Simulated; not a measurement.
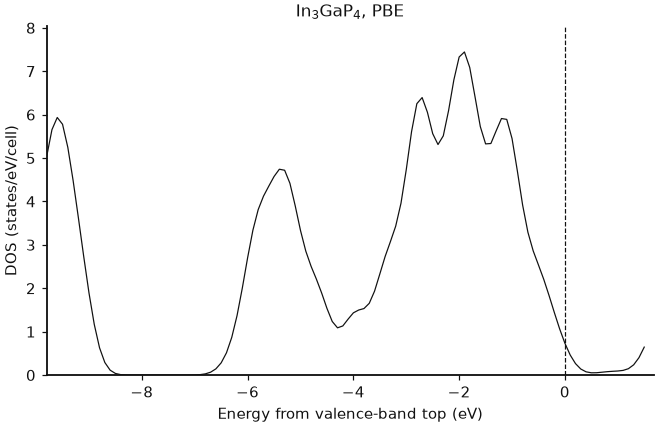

Density of states. Energies are counted from the top of the valence band. The DOS curve is built from the levels of the k mesh with Gaussians 0.55 eV wide, which also blur the band edges; ripples of that width can come from the mesh.

The material is In₃GaP₄ (ordered alloy on zincblende lattice), space group P-43m (No. 215), 8 atoms in the cell, relaxed with r2SCAN; cubic a = 5.792 Å.

Computed with an electronic-structure code: PBE, built-in PAW set, no spin polarisation, no spin-orbit coupling, 4×4×4 k mesh, 420 eV cutoff.

### Metal or insulator, going by the density of states?

There is a gap; over the k points computed it is 0.78 eV (direct to within 0.02 eV).

Spin-orbit coupling is left out, which matters for In. LDA, GGA and most meta-GGA functionals understate gaps. The cell was built by a generator and needn't be a form met in nature.

The PBE band structure behind this (8 atoms in its input) needed 3 s on 4 threads of AMD EPYC 9B45 (Zen 5), with a peak memory of 0.72 GiB. The host was shared, and the program was a development build.
